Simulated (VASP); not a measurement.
System: Ge.

```cif
data_structure
_symmetry_space_group_name_H-M 'P 1'
_symmetry_Int_Tables_number 1
_cell_length_a 6.1753
_cell_length_b 6.1753
_cell_length_c 2.8342
_cell_angle_alpha 90.000
_cell_angle_beta 90.000
_cell_angle_gamma 90.000
_cell_volume 108.08
loop_
_atom_site_label
_atom_site_type_symbol
_atom_site_fract_x
_atom_site_fract_y
_atom_site_fract_z
_atom_site_occupancy
Ge1 Ge 0.29249 0.00000 0.00000 1
Ge2 Ge 0.70751 0.00000 0.00000 1
Ge3 Ge 0.00000 0.70751 0.00000 1
Ge4 Ge 0.00000 0.29249 0.00000 1
```

Space group P4/mmm; a cell that goes back to a database of computed crystals (as listed there, or changed since), not necessarily the ambient phase; a generated structure, not necessarily the stable one.

The calculation used VASP, Kohn-Sham DFT of a periodic cell, PBE, VASP PAW PBE potentials, recommended.

Question: What will maps of the valence pseudo-density and electron localisation function show?

Answer: Ge–Ge (2.55 Å): ρ is about 0.41 e/Å³ halfway; the ELF peaks at about 0.70 between the atoms.
Ge–Ge (2.83 Å): ρ is about 0.25 e/Å³ halfway; the ELF reaches about 0.55 near the midpoint.

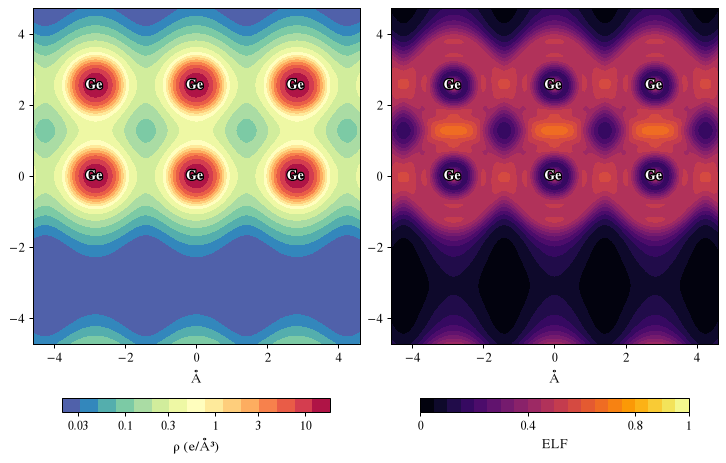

Computed valence pseudo-density and electron localisation function on the (110) plane of the conventional cell, in this order. 

The density is the valence pseudo-density of a PAW calculation; it isn't the true density close to the nuclei.

Timing: the PBE single point behind this (4 atoms in its input) took 7.3 min of wall time on one MPI rank of Intel Xeon Platinum 8259CL (Skylake/Cascade Lake). Launch command: `mpirun -np 1 vasp_std > vasp.out`. The host was shared, so the time is rough.
